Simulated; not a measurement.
Pt (Cmcm, No. 63): the geometry relaxed with the program, DFT, r2SCAN, plane waves (500 eV) with PAW, scalar-relativistic; the starting structure was generated, so it need not be a known form of this composition.

```
Pt
1.0
     2.70493    0.00000    0.00000
     0.00000    6.64694    0.00000
     0.00000    0.00000    3.64577
Pt
4
Direct
  0.50000 0.13975 0.25000
  0.00000 0.36025 0.75000
  0.00000 0.63975 0.25000
  0.50000 0.86025 0.75000
```

Q: What will a dark-field STEM-like image along [110] show? Simulation: incoherent imaging, intensity Z^1.8 per atom, probe width 1.07 Å, thin sample. The probe carries 25 % of its weight in a tail 2.5 times as wide. Shot noise and a slight drift were added.

A: The columns repeat on a rectangular net of 2.51 × 3.65 Å (plane group p2mg). All columns are alike (Pt). The shortest distance between visible columns is 1.95 Å in projection. Along the beam the structure repeats every 3.59 Å (by the cell; the image doesn't show it).

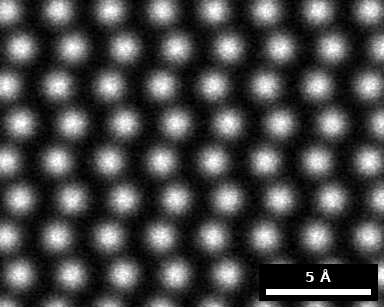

The simulated image.

The r2SCAN relaxation behind this (2 atoms in its input) needed 11 min of wall time on one thread of Intel Xeon Platinum 8259CL (Skylake/Cascade Lake). Launch command: `dft run input.yaml --threads 1 --pin off --max-ram 3584MiB --backend cpu --events-out ev --progress --plain --runs-dir out`. The host was shared, and the program was a development build.
